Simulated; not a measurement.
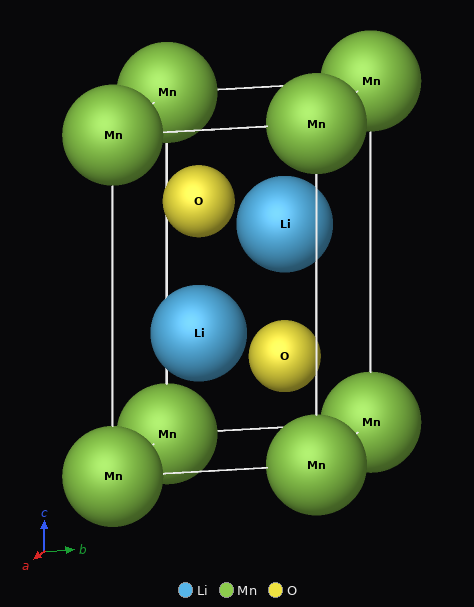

View slightly off an axis, drawn as a spheres-only model. The conventional unit cell is outlined; an atom on or near a face, edge or corner is repeated at each equivalent position.

Li2MnO2, space group P-3m1 (No. 164), a = 3.20 Å, b = 3.20 Å, c = 5.30 Å, α = 90.00°, β = 90.00°, γ = 120.00°.

Calculation details: unnamed code, DFT PBE, scalar-relativistic, plane waves, PAW; a cutoff energy of 420 eV, k-points on a 12×12×6 grid, Gaussian smearing of 0.02 eV, collinear spins. The state is ferromagnetic, in a cell of 5 atoms.

**Is it conducting or gapped at this level?**

A semiconductor at this level, with a gap of 1.20 eV on the k-mesh (the true edges may lie between mesh points, so the gap can be somewhat smaller).

It goes back to a structure as deposited in the Crystallography Open Database. A relaxation with DFT PBE, scalar-relativistic, plane waves, PAW gave the geometry drawn.

Cost: the PBE cell relaxation behind this (5 atoms in its input) took 40 s of wall time on one thread of Intel Xeon at 2.7 GHz, with a peak memory of 0.52 GiB. The host was shared, so the time is rough. The program was a development build.
